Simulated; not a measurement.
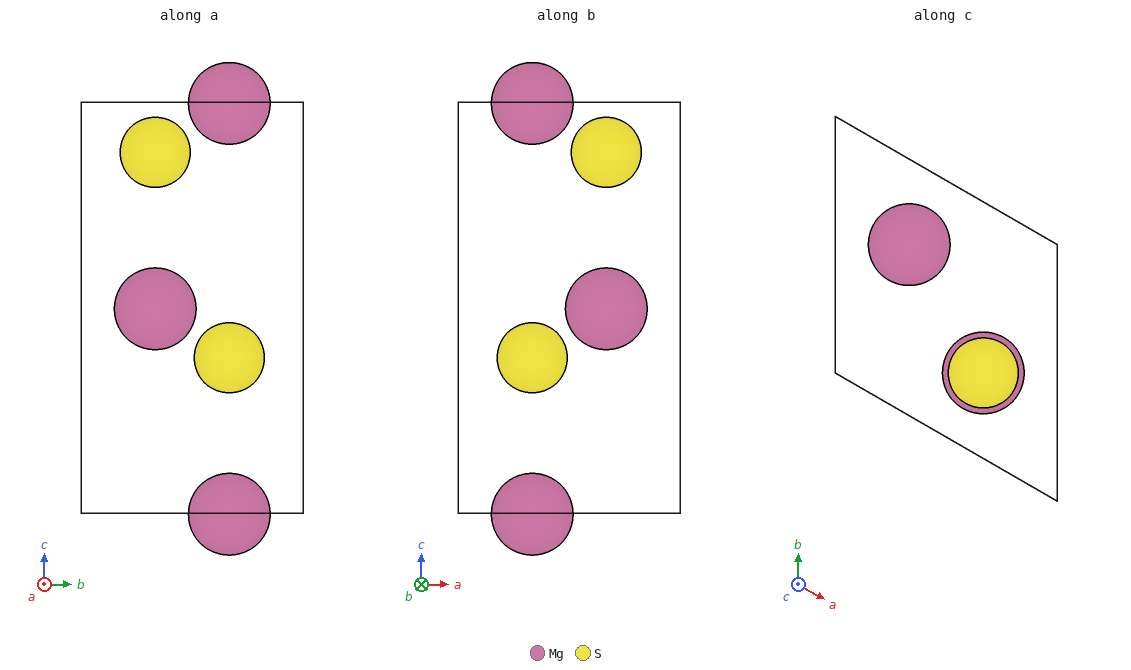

Crystal structure, spheres-only style, seen along the a axis, along the b axis and along the c axis. One conventional unit cell is framed, with atoms on its boundary repeated.

Lattice parameters: a = 4.0543 Å, b = 4.0543 Å, c = 6.4920 Å, α = 90.000°, β = 90.000°, γ = 120.000°.

**Express the structure as a CIF with its space group and independent sites, with free fractional coordinates to two decimals.**

```cif
data_structure
_symmetry_space_group_name_H-M 'P 63 m c'
_symmetry_Int_Tables_number 186
_cell_length_a 4.0543
_cell_length_b 4.0543
_cell_length_c 6.4920
_cell_angle_alpha 90.000
_cell_angle_beta 90.000
_cell_angle_gamma 120.000
_cell_volume 92.42
loop_
_atom_site_label
_atom_site_type_symbol
_atom_site_symmetry_multiplicity
_atom_site_Wyckoff_symbol
_atom_site_fract_x
_atom_site_fract_y
_atom_site_fract_z
_atom_site_occupancy
Mg1 Mg 2 b 0.3333 0.6667 0.00 1
S1 S 2 b 0.3333 0.6667 0.38 1
```

The structure comes from a structure type filled with these elements by a generator (whether the compound takes this form wasn't checked). Earlier steps of the study may have refined or changed the cell and positions. A calculation with the program used it as input.

The run behind this (4 atoms in its input) took 32 s (wall time) on one thread (processor not recorded). The program was a development build.
